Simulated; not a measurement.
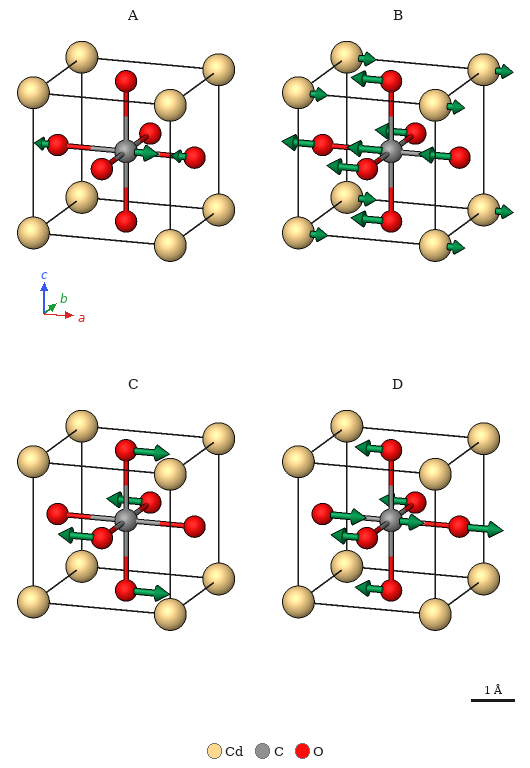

Four optical modes of crystalline CdCO$_{3}$ (a generated structure) at a fixed volume at the zone centre, in no order (one member of each degenerate set). The green arrows are the displacements of the atoms (eigenvector over the root of the mass), of arbitrary overall length and sign. Style: ball-and-stick. Shown: the cell of the calculation, slightly off an axis. Only the shorter bonds are drawn.

These are results of DFT PBEsol, scalar-relativistic, plane waves, PAW, not measurements. (plane-wave cutoff 420 eV; k-point mesh 10 × 10 × 10; occupations fermi dirac; smearing width 0.15 eV; no spin polarisation)

The frequencies depend somewhat on the k-mesh and the smearing.

Question: Rank the modes by frequency, softest first.

Answer: A (1061i cm⁻¹), C (171 cm⁻¹), B (210 cm⁻¹), D (462 cm⁻¹). A, T₁u: The Cd atoms hardly move; all motion is along a; it stretches short C–O bonds (1.73 Å); the kinetic energy is shared as C 64 %, O 36 %. C, T₂u: The Cd and C atoms stay at rest; all motion is along a; atoms of one kind move against one another, with no net shift of their sublattice. B, T₁u: The C and O sublattices move against the Cd sublattice, along a; the kinetic energy is shared as O 50 %, Cd 35 %, C 15 %. D, T₁u: The Cd atoms hardly move; all motion is along a; the kinetic energy is shared as O 86 %, C 14 %. The crystal is metallic in this run.

The PBEsol phonon run behind this needed 2.6 min of wall time on one thread of Intel Xeon at 2.5 GHz (Skylake/Cascade Lake), with a peak memory of 0.95 GiB. Launch command: `dft run input.yaml --threads 1 --pin off --max-ram 2560MiB --backend cpu --events-out ev --progress --plain --runs-dir out`. The host was shared, and the program was a development build.
